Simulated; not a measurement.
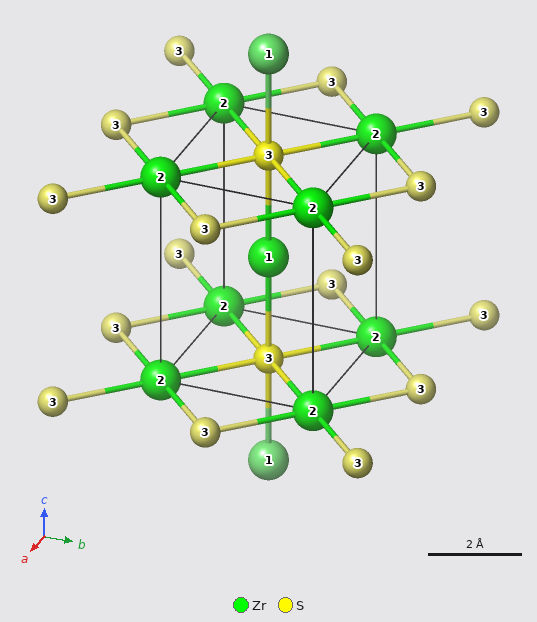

**Figure 1.** The structure as given in the input (ball-and-stick view of the cell of the calculation, seen at an oblique angle; neighbours outside the cell are drawn fainter; atoms are numbered from 1 in the order of the input). An atom can appear more than once, as a periodic image. Near neighbours in the periodic cell (some may lie outside the picture): Zr has 2 S at 2.50 Å; Zr has 4 S at 2.52 Å; S has 6 Zr at 2.50 to 2.52 Å.

**Geometry relaxation, with input and output: Zr2S**

The run: geometry relaxation of Zr2S (P4/mmm, 3 atoms in the cell). Method and program: DFT PBE, scalar-relativistic, plane waves, PAW, no spin polarisation.

The structure was made by a generator, so it may or may not be a known phase. Figures and captions count atoms from 1; the log counts them from 0 in places.

**Output**
```
Engine: dft, aarch64-unknown-linux-gnu
Pseudopotentials: kind: paw
Pseudopotential: Zr, paw, valence charge 12, recommended cutoff 420 eV (normal), Zr.paw
Pseudopotential: S, paw, valence charge 6, recommended cutoff 420 eV (normal), S.paw
Functional definition: PBE
  parameter kappa = 0.804
  parameter beta = 0.06672455060314922
  exchange = pbe_x(kappa = kappa, mu = beta*pi^2/3)
  correlation = pbe_c(beta = beta)
Crystal: 3 atoms, lattice volume = 63.284 Å³
Basis set: ecut = 420 eV, 1245 PW (Γ), exchange–correlation on 48×48×72 points (8 copies of the dense FFT grid, shifted against one another)
Bands: 19, of which v1, the nominal top of the filled ones, is band 15 counted from 1 (14 counted from 0)
Symmetry: 16 space group operations
Space group: P4/mmm (ITA 123), of the structure as read, at distance tolerance 4.0e-5 Å
k-points: 216 of 1960
Non-local potential: Zr, projectors of the file, l = 0: 3, l = 1: 2, l = 2: 2, l = 3: 2
Non-local potential: S, projectors of the file, l = 0: 2, l = 1: 2, l = 2: 2
PAW form: soft (Blöchl's): semilocal exchange-correlation on the pseudo side does not see the compensation charge
PAW one-centre angular grid: Zr, 590 points (default); XC on 64 Gauss nodes
PAW one-centre angular grid: S, 110 points (default); XC on 64 Gauss nodes
Initial density: superposition of atomic densities (neutral atoms: chi_scale 0, normalization atom), corrected by the library's trained network
Initial wavefunctions: pseudopotential atomic-orbital guess
Functional: x = pbe(κ = 0.804, μ = 0.2195149727645171), c = pbe(β = 0.06672455060314922)
SCF iter   1: F=—  HF=-9272.466730 eV  |F-HF|=—  |Δ(HF+E_count)|=         —  Δρ=5.43e-3  dr2=2.10e-2  ethr=1.77e-3  ⟨swp⟩=5.1  Hψ=19409  notcnv=0
preconditioner: auto → Kerker (q_TF=auto, 2.409 Å⁻¹)  [metal: Δε(μ)=0.019 eV  Ē_g=6.599 eV  σ=0.100 eV  W_gap=0.11  n_scr=14 (ndim 8)  ℏωp=17.5 eV  f_vac=0.000  D(μ)=1.29/eV (n_scr^D=6)]
SCF iter   2: F=—  HF=-9272.461383 eV  |F-HF|=—  |Δ(HF+E_count)|=   5.35e-3  Δρ=3.08e-3  dr2=7.17e-3  ethr=7.01e-5  ⟨swp⟩=1.1  Hψ=5873  notcnv=0
SCF iter   3: F=—  HF=-9272.460373 eV  |F-HF|=—  |Δ(HF+E_count)|=   1.01e-3  Δρ=8.08e-4  dr2=6.33e-4  ethr=2.39e-5  ⟨swp⟩=2.2  Hψ=5630  notcnv=0
SCF iter   4: F=—  HF=-9272.460279 eV  |F-HF|=—  |Δ(HF+E_count)|=   9.34e-5  Δρ=2.61e-4  dr2=8.86e-5  ethr=2.11e-6  ⟨swp⟩=2.0  Hψ=4843  notcnv=0
SCF iter   5: F=—  HF=-9272.460410 eV  |F-HF|=—  |Δ(HF+E_count)|=   1.31e-4  Δρ=7.30e-5  dr2=5.61e-6  ethr=2.95e-7  ⟨swp⟩=2.0  Hψ=4612  notcnv=0
SCF iter   6: F=—  HF=-9272.460409 eV  |F-HF|=—  |Δ(HF+E_count)|=   1.26e-6  Δρ=1.93e-5  dr2=3.09e-7  ethr=1.87e-8  ⟨swp⟩=2.1  Hψ=6138  notcnv=0
SCF iter   7: F=-9272.460409 eV  HF=-9272.460409 eV  |F-HF|=4.38e-10  |Δ(HF+E_count)|=   7.80e-9  Δρ=3.98e-6  dr2=9.34e-9  ethr=3.33e-10  ⟨swp⟩=7.8  Hψ=25053  notcnv=0
the search or the solves at the SCF's close seem to have found levels that the self-consistency loop had missed (the run counts 1). By its estimate they hold under 1e-12 electrons; where the run keeps them, the occupations were computed again with them
SCF 1 converged in 7 iterations: F = -9272.460409 eV  dr2 = 9.34e-9
  greatest PAW one-centre occupation: 0.996 electrons in one spin orbital (limit 2), on the Zr atom at site 0 (counted from 0), in its partial waves of l = 0
relax step   1: F+E_penalty+E_count = -9272.46040886 eV  Δ(F+E_penalty+E_count) = +0.000e0 eV  max|allowed force component| = 2.104e-30 eV/Å  Δτ_max = 0.0000 Å  P = +0.012 GPa  Ω = 63.284 Å³  (7 SCF iters, dr2 threshold 1.00e-7 eV, accepted)
Crystal: 3 atoms, lattice volume = 63.298 Å³
Initial density: handed on by an earlier stage of this run
Initial wavefunctions: those handed on with the density
iter 1 solved again at ethr=3.15e-7 eV; its pass at ethr=3.10e-3 eV (dr2=9.46e-5 eV) is discarded
SCF iter   1: F=—  HF=-9272.460474 eV  |F-HF|=—  |Δ(HF+E_count)|=         —  Δρ=3.21e-4  dr2=1.22e-4  ethr=3.15e-7  ⟨swp⟩=2.0  Hψ=24477  notcnv=0
preconditioner: auto → Kerker (q_TF=auto, 2.409 Å⁻¹)  [metal: Δε(μ)=0.016 eV  Ē_g=6.546 eV  σ=0.100 eV  W_gap=0.09  n_scr=14 (ndim 8)  ℏωp=17.5 eV  f_vac=0.000  D(μ)=1.28/eV (n_scr^D=6)]
SCF iter   2: F=—  HF=-9272.460596 eV  |F-HF|=—  |Δ(HF+E_count)|=   1.22e-4  Δρ=1.69e-4  dr2=1.81e-5  ethr=3.15e-7  ⟨swp⟩=2.0  Hψ=4807  notcnv=0
SCF iter   3: F=—  HF=-9272.460591 eV  |F-HF|=—  |Δ(HF+E_count)|=   5.35e-6  Δρ=5.94e-5  dr2=2.70e-6  ethr=6.02e-8  ⟨swp⟩=2.3  Hψ=5114  notcnv=0
SCF iter   4: F=-9272.460590 eV  HF=-9272.460590 eV  |F-HF|=3.92e-8  |Δ(HF+E_count)|=   6.97e-7  Δρ=1.11e-5  dr2=9.60e-8  ethr=1.00e-9  ⟨swp⟩=6.4  Hψ=26659  notcnv=0
SCF 2 converged in 4 iterations: F = -9272.460590 eV  dr2 = 9.60e-8
relax step   2: F+E_penalty+E_count = -9272.46059007 eV  Δ(F+E_penalty+E_count) = -1.812e-4 eV  max|allowed force component| = 1.288e-29 eV/Å  Δτ_max = 0.0000 Å  P = -0.017 GPa  Ω = 63.298 Å³  energy of the carried Pulay correction = -2.660e-6 eV  (4 SCF iters, dr2 threshold 3.00e-7 eV, accepted)
Initial wavefunctions: pseudopotential atomic-orbital guess (no wavefunctions were taken with the density)
iter 1 solved again at ethr=1.83e-7 eV; its pass at ethr=3.10e-3 eV (dr2=5.49e-5 eV) is discarded
SCF iter   1: F=—  HF=-9272.460451 eV  |F-HF|=—  |Δ(HF+E_count)|=         —  Δρ=1.18e-5  dr2=1.02e-7  ethr=1.83e-7  ⟨swp⟩=2.9  Hψ=29550  notcnv=0
preconditioner: auto → Kerker (q_TF=auto, 2.409 Å⁻¹)  [metal: Δε(μ)=0.019 eV  Ē_g=6.546 eV  σ=0.100 eV  W_gap=0.11  n_scr=14 (ndim 8)  ℏωp=17.5 eV  f_vac=0.000  D(μ)=1.28/eV (n_scr^D=6)]
SCF iter   2: F=—  HF=-9272.460594 eV  |F-HF|=—  |Δ(HF+E_count)|=   1.43e-4  Δρ=7.10e-6  dr2=3.94e-8  ethr=3.39e-10  ⟨swp⟩=2.0  Hψ=7350  notcnv=0
SCF iter   3: F=—  HF=-9272.460594 eV  |F-HF|=—  |Δ(HF+E_count)|=   3.70e-9  Δρ=2.17e-6  dr2=5.38e-9  ethr=1.31e-10  ⟨swp⟩=2.0  Hψ=4585  notcnv=0
SCF iter   4: F=—  HF=-9272.460594 eV  |F-HF|=—  |Δ(HF+E_count)|=  9.86e-10  Δρ=1.00e-6  dr2=3.83e-10  ethr=1.79e-11  ⟨swp⟩=2.0  Hψ=4559  notcnv=0
SCF iter   5: F=—  HF=-9272.460594 eV  |F-HF|=—  |Δ(HF+E_count)|=  6.55e-11  Δρ=2.16e-7  dr2=4.53e-11  ethr=1.28e-12  ⟨swp⟩=2.0  Hψ=5833  notcnv=0
SCF iter   6: F=-9272.460594 eV  HF=-9272.460594 eV  |F-HF|=3.64e-12  |Δ(HF+E_count)|=    0.00e0  Δρ=9.88e-8  dr2=3.44e-12  ethr=1.00e-12  ⟨swp⟩=5.0  Hψ=16121  notcnv=0
SCF 3 converged in 6 iterations: F = -9272.460594 eV  dr2 = 3.44e-12
relax step   3: F+E_penalty+E_count = -9272.46059372 eV  Δ(F+E_penalty+E_count) = -3.648e-6 eV  max|allowed force component| = 2.958e-29 eV/Å  Δτ_max = 0.0000 Å  P = -0.017 GPa  Ω = 63.298 Å³  stress off target by 4.43e-2 GPa  SCF on the basis re-selected at this cell (its energy is not comparable with the rows above)  (6 SCF iters)
```

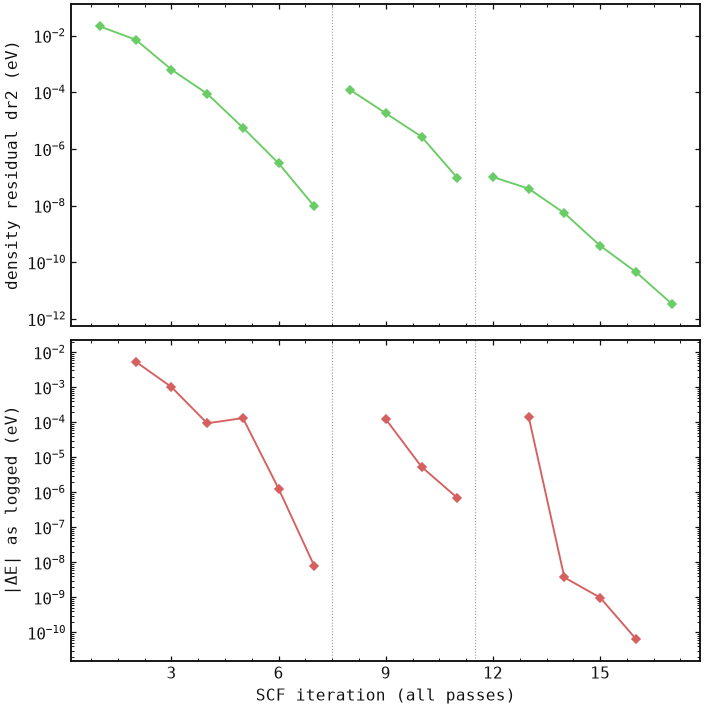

**Figure 2.** Convergence of the self-consistent field: density residual dr2 and size of the energy change against the SCF iteration. The dotted lines part the SCF passes of the relaxation: geometry steps, rejected trials and re-solves on a re-selected basis. The passes take 7, 4 and 6 iterations.

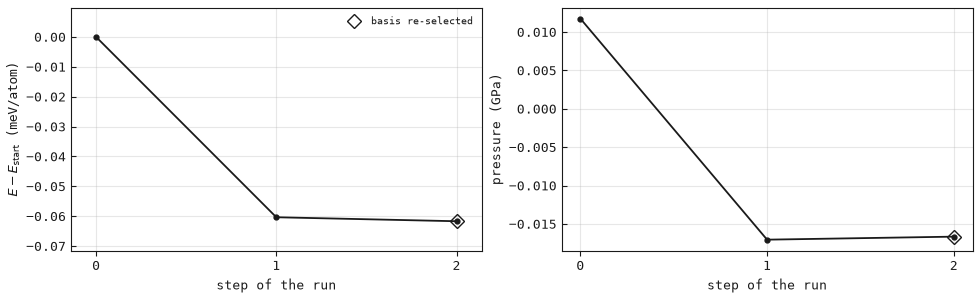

**Figure 3.** Progress of the relaxation, step by step (the first geometry is step 0 here and step 1 in the log). Over 1 geometry step the energy falls by 0.1 meV per atom. All forces vanish by symmetry, so only the cell relaxes. The pressure goes from 0.01 to −0.02 GPa. No atom moves by more than 0.005 Å relative to the cell. The space group stays P4/mmm (No. 123). A last SCF at the same geometry on a re-selected plane-wave basis shifts the energy by next to nothing (0.0 meV per atom). (Atoms are counted from 1 in the order of the input.)

```
basis re-selected at this cell: Δ(F+E_penalty+E_count) = -3.648e-6 eV, ΔP = +0.000 GPa vs the last step (what re-selecting the basis moved, of the pressure what is left beyond the Pulay correction that the steps carried, after the strain that the cell walked since its last selection, with what the two solves' SCF thresholds leave and, on support functions, any second-order correction that the steps lacked; it is no measure of the basis error at this ecutwfc). This SCF's stress stands 4.43e-2 GPa from its target on what of the cell is left free (relax.cell.stress_tol is 5.00e-2 GPa) and its largest allowed force component is 2.96e-29 eV/Å (relax.f_tol is 1.00e-2 eV/Å): within both
SCF converged after 6 iterations
Free energy (F): -9272.460594 eV
Harris-Foulkes:  -9272.460594 eV  (|F-HF|=3.64e-12)
Internal energy: -9272.454211 eV  (E = F + TS)
E sigma→0 (E₀):  -9272.457402 eV
Entropy (-TS):   -0.006383 eV (-2.128 meV/atom)
Fermi energy:    12.925316 eV
--- Per-component energies (eV) ---
  E_band       = -209.066184
  E_kinetic    = 776.956852
  E_local      = -1485.577935  (includes V_loc(G=0)·N_el)
  E_nonlocal   = 187.002770
  E_hartree    = 474.871674
  E_xc         = -422.198450
  E_vxc        = -471.804521  (∫ρ·V_xc dr)
  E_paw        = -6508.257696  (= ΣΔE_a)
  E_vpaw       = -165.386753  (= ΣTr[D̂ρ^β])
  E_aug_tail   = 0.000050  (compensation charges beyond the density's cutoff)
  E_ewald      = -2295.251476
  E_smearing   = -0.006383  (= −TS)
  E_closure    = 0.000000  (closes the sum)
  Σ components = -9272.460594   (vs F -9272.460594, Δ=0.00e0)
--- Forces (eV/Å), atoms counted from 1 ---
  atom   1  Zr     0.00000000     0.00000000     0.00000000
  atom   2  Zr     0.00000000     0.00000000     0.00000000
  atom   3  S      0.00000000    -0.00000000     0.00000000
  max |Σ_I F_I| component: 5.32e-29 eV/Å
--- Stress (GPa, compression-positive) ---
       -0.002804       0.000000       0.000000
        0.000000      -0.002804       0.000000
        0.000000       0.000000      -0.044331
  P = ⅓ Tr σ = -0.0166 GPa (-0.166 kbar)
--- Band table (eV; the first three rows and the last of 216) ---
  k-point 0: bands = ["-36.4383", "-36.2882", "-14.6091", "-14.5847", "-14.5847", "-14.1588", "-14.1543", "-14.1543", "-2.6502", "8.1520", "9.2707", "9.2707", "9.3533", "10.0168", "12.6996", "12.6996", "13.0077", "13.2067", "13.5258"]
  k-point 1: bands = ["-36.4378", "-36.2887", "-14.6041", "-14.5834", "-14.5834", "-14.1682", "-14.1556", "-14.1556", "-2.6082", "7.8753", "9.2313", "9.2313", "9.4882", "10.0436", "12.8029", "12.8029", "13.0168", "13.1358", "13.6521"]
  k-point 2: bands = ["-36.4364", "-36.2900", "-14.5900", "-14.5801", "-14.5801", "-14.1941", "-14.1590", "-14.1590", "-2.4951", "7.2942", "9.1351", "9.1351", "9.7595", "10.1182", "12.9503", "13.0410", "13.0795", "13.0795", "13.8395"]
  k-point 215: bands = ["-36.4008", "-36.2703", "-14.7878", "-14.7878", "-14.5004", "-14.3250", "-14.3250", "-14.2264", "-1.7009", "6.8989", "7.3542", "7.3542", "11.4992", "11.4992", "11.8781", "14.5485", "14.6310", "14.6310", "16.0827"]
--- Relaxed structure (2 steps of the walk, 2 accepted, 1 SCFs on fresh bases) ---
  F+E_penalty+E_count = -9272.46059372 eV   max|allowed force component| = 2.958e-29 eV/Å   (the final SCF, on the basis selected at the relaxed cell)
  cell:  # Å, volume = 63.2985 Å³
    - [3.5599619313136355, 0.0, 0.0]
    - [0.0, 3.5599619313136355, 0.0]
    - [0.0, 0.0, 4.994619837404886]
  atoms:
    - { symbol: Zr, position: [0.5, 0.5, 0.5] }
    - { symbol: Zr, position: [1.797864706900888e-36, -2.4676574408443563e-37, 0.0] }
    - { symbol: S, position: [0.5, 0.5, 0.0] }
```

**Trajectory as extended XYZ (Å, eV, eV/Å), 3 frames, from step=1 to step=3**
```
3
Lattice="3.5568 0.0000 0.0000 0.0000 3.5568 0.0000 0.0000 0.0000 5.0023" Properties=species:S:1:pos:R:3:forces:R:3 step=1 energy=-9272.46041 pressure_GPa=0.01
Zr    1.7784    1.7784    2.5011    0.0000   0.0000   0.0000
Zr    0.0000    0.0000    0.0000    0.0000   0.0000   0.0000
S     1.7784    1.7784    0.0000    0.0000   0.0000   0.0000
3
Lattice="3.5600 0.0000 0.0000 0.0000 3.5600 0.0000 0.0000 0.0000 4.9946" Properties=species:S:1:pos:R:3:forces:R:3 step=2 energy=-9272.46059 pressure_GPa=-0.02
Zr    1.7800    1.7800    2.4973    0.0000   0.0000   0.0000
Zr    0.0000    0.0000    0.0000    0.0000   0.0000   0.0000
S     1.7800    1.7800    0.0000    0.0000   0.0000   0.0000
3
Lattice="3.5600 0.0000 0.0000 0.0000 3.5600 0.0000 0.0000 0.0000 4.9946" Properties=species:S:1:pos:R:3:forces:R:3 step=3 energy=-9272.46059 pressure_GPa=-0.02
Zr    1.7800    1.7800    2.4973    0.0000   0.0000   0.0000
Zr    0.0000    0.0000    0.0000    0.0000   0.0000   0.0000
S     1.7800    1.7800    0.0000    0.0000   0.0000   0.0000
```

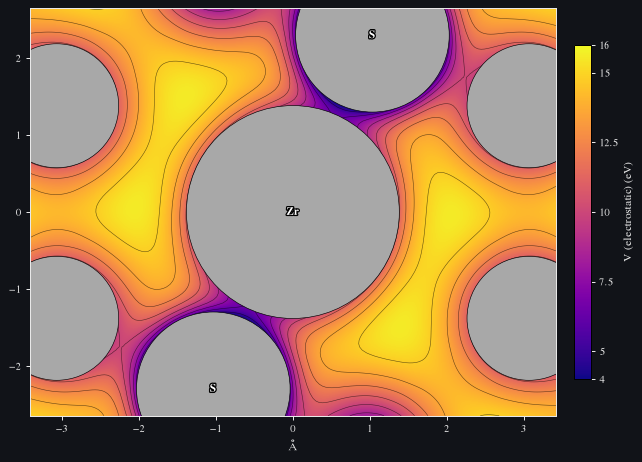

**Figure 4.** Electrostatic potential (local pseudopotential plus Hartree) felt by an electron on the (111) plane of the conventional cell. Grey discs, where drawn, cover atomic cores. The section cuts through Zr and S sites. Outside the cores the potential energy rises away from the atoms and is highest about 2.0 Å from the nearest atoms; outside the discs it spans about 11 eV, and its zero is arbitrary. In a PAW calculation such maps are meaningful between the atoms, not at the nuclei.

This output came from the following input.

**The input**
```yaml
crystal:
  lattice:
    - [3.5568245174, 0.0, 0.0]
    - [0.0, 3.5568245174, 0.0]
    - [0.0, 0.0, 5.002289367]
  atoms:
    - { symbol: Zr, position: [0.5, 0.5, 0.5] }
    - { symbol: Zr, position: [0.0, 0.0, 0.0] }
    - { symbol: S, position: [0.5, 0.5, 0.0] }
basis:
  ecutwfc: 420
kpoints:
  mp_grid: { grid: [14, 14, 10] }
hamiltonian:
  xc: pbe
scf:
  occupations: { method: gaussian, width: 0.1 }
output:
  forces: true
  stress: true
  eigenvalues: true
  write_density: true
  write_potential: true
  elf: true
  volumetric_format: npy
relax:
  adjacent_minimum: "off"
  f_tol: 0.01
  max_steps: 80
  cell: { stress_tol: 0.05 }
```

Launch command:
```bash
dft run input.yaml --threads 1 --pin off --max-ram 2560MiB --backend cpu --events-out ev --progress --plain --runs-dir out
```

**Summary**

| quantity | value |
| --- | --- |
| outcome | converged |
| space group (tolerance 0.01 Å) | P4/mmm (123) |
| electrons treated | 30 |
| free energy | −9272.4606 eV |
| Fermi energy | 12.925 eV |
| gap on the k-point mesh | none (metallic) |
| pressure | −0.02 GPa |
| final volume | 63.30 Å³ |
| largest force (length of the vector) at the end | under 0.001 eV/Å |
| final cell | a = 3.560 Å, b = 3.560 Å, c = 4.995 Å, α = 90.00°, β = 90.00°, γ = 90.00° |
| hardware | 1 thread of Arm Neoverse V1, 24 GiB of memory available, shared host |
| wall time | 49 s |
| peak memory | 0.5 GiB |
